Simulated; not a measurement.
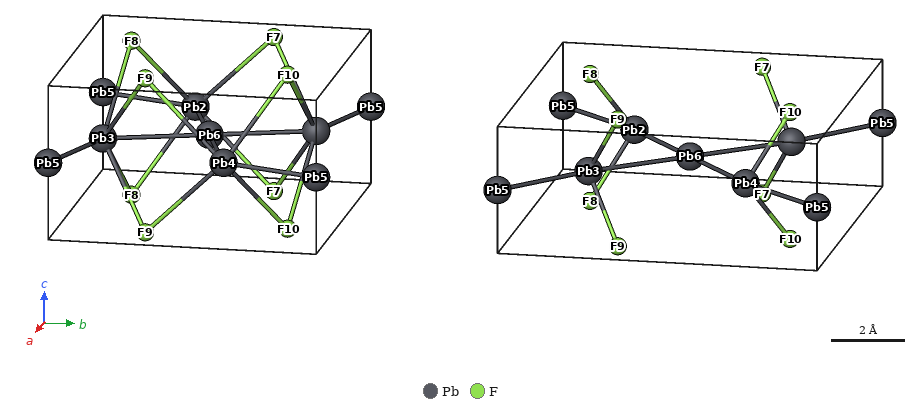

Two geometries of solid Pb$_{3}$F$_{2}$ (a generated structure, set up in P4/mbm), drawn at one scale. One is the start of a relaxation, the other its converged end. The picture is a ball-and-stick view of the cell of the calculation, seen slightly off an axis.

All numbers below come from DFT, PAW plane waves, PBE. Set-up: plane-wave cutoff 420 eV; k-point mesh 5 × 5 × 8; occupations fermi dirac; smearing width 0.1 eV; no spin polarisation; cell and atoms relaxed; at most 80 steps.

> Which of the two is the end point?

The right one is the relaxed one. The start is a swapped structure. The largest moves relative to the cell, 1.29 Å, are those of Pb atoms. By element the largest moves are Pb 1.29 Å, F 0.23 Å. The drawn cell changes as follows: a = b 7.577 → 9.033 Å (+19.2 %), c 4.422 → 3.642 Å (−17.6 %); the volume changes by +17.0 %. Some distances before and after: Pb–Pb 2.756 → 5.860 Å, F–Pb 3.200 → 3.979 Å, F–Pb 3.064 → 2.343 Å, Pb–Pb 2.978 → 3.205 Å. Near contacts open: Pb–Pb (2.76 → 5.86 Å). Among the angles between lasting bonds that change: Pb–Pb–Pb 128.2° → 170.6°. The space group stays P4/mbm (No. 127). After 30 accepted moves (39 points after the start) the energy has fallen by 315 meV per atom. The largest force component goes from 1.3 to 0.0023 eV/Å. Pressure: 1.34 GPa at the start and 0.02 GPa at the end. The line search rejected the trial steps at points 5, 14, 16, 18, 30, 33 of the run, counted from 0. The SCF was repeated 3 times at an unchanged geometry on a basis and grid sized afresh for the cell, which shifted the energy by 13.2 meV per atom at most. Cost: 33 min on 2 threads of Arm Neoverse N1, on a shared host, peak memory 0.85 GiB.
